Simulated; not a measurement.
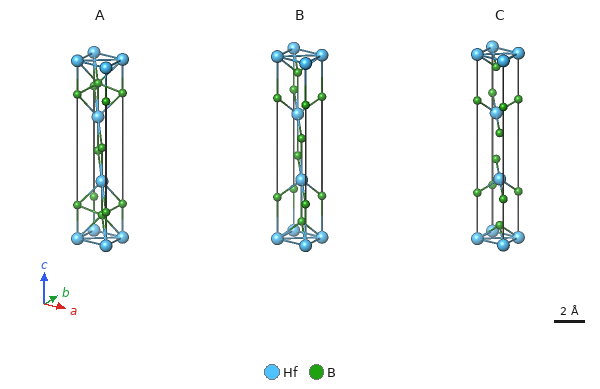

3 geometries from one relaxation of solid HfB2 (built on the cadmium chloride_166 type) (coarse preliminary run), in shuffled order. The picture is a ball-and-stick view of the conventional cell (3 times the calculation's cell), seen slightly off an axis. Lengths and directions refer to the drawn axes.

Case: cadmium chloride type (R-3m, No. 166).

Method: DFT PBE, scalar-relativistic, plane waves, PAW. (plane-wave cutoff 420 eV; k-point mesh 9 × 9 × 9; occupations gaussian; smearing width 0.1 eV; no spin polarisation; cell and atoms relaxed; force threshold 0.04 eV/Å; at most 70 steps)

Order the frames from highest to lowest energy.

Answer. C, B, A. They are steps 0, 2, 10, at +3263 meV per atom, +1180 meV per atom relative to the last. The largest moves relative to the cell, 0.76 Å, are those of B atoms. Hf stays in place. The volume changes by +17.0 %, with a = b 2.845 → 3.132 Å (+10.1 %), c 12.888 → 12.443 Å (−3.4 %). Near-neighbour distances that change, for instance: B–Hf 3.222 → 2.352 Å, B–B 2.704 → 1.892 Å, B–Hf 1.962 → 2.549 Å, Hf–Hf 2.845 → 3.132 Å. New near contacts form: B–B (2.70 → 1.89 Å), B–Hf (3.22 → 2.35 Å). Bond angles that change, for instance: Hf–B–Hf 92.9° → 75.8°. The space group stays R-3m (No. 166). After 8 accepted moves (10 points after the start) the energy has fallen by 3263 meV per atom. The largest force component goes from 7.6 to 0.0026 eV/Å. Pressure: 113.00 GPa at the start and −0.01 GPa at the end. The SCF was repeated twice at an unchanged geometry on a basis and grid sized afresh for the cell, which shifted the energy by 4.6 meV per atom at most. The run took roughly 90 core-seconds on a shared host.
